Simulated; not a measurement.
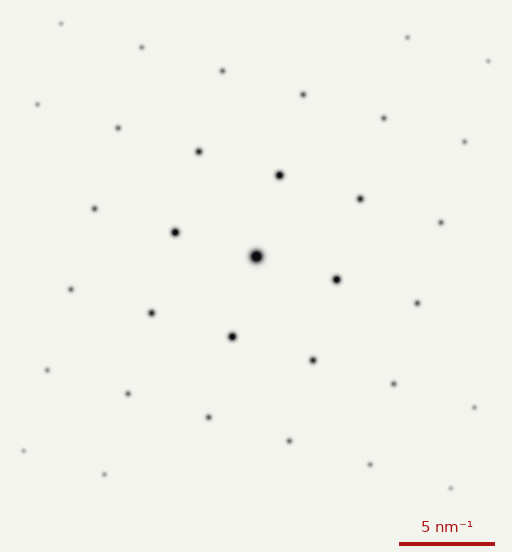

Computed electron diffraction pattern, 200 kV, single scattering only, B = 1 Å².

It belongs to Al, space group Im-3m (No. 229), a = 3.19 Å. Structure: the input geometry of an electronic-structure calculation (not necessarily at equilibrium); the starting structure was generated, so it need not be a known form of this composition.

Which low-index zone axis gives this pattern?

Answer. The spots form a square net with both shortest vectors at d = 2.26 Å, 90.0° apart. They index as 1 -1 0 and 1 1 0, so the zone axis is [001] (or an equivalent direction of <001>).

Which reflections of this zone are missing, and why?

Answer. The lattice centring (I) removes all reflections that break h + k + l = 2n.

Run time: the r2SCAN single point behind this took 12 s (wall time) on 2 threads (processor not recorded). The program was a development build.
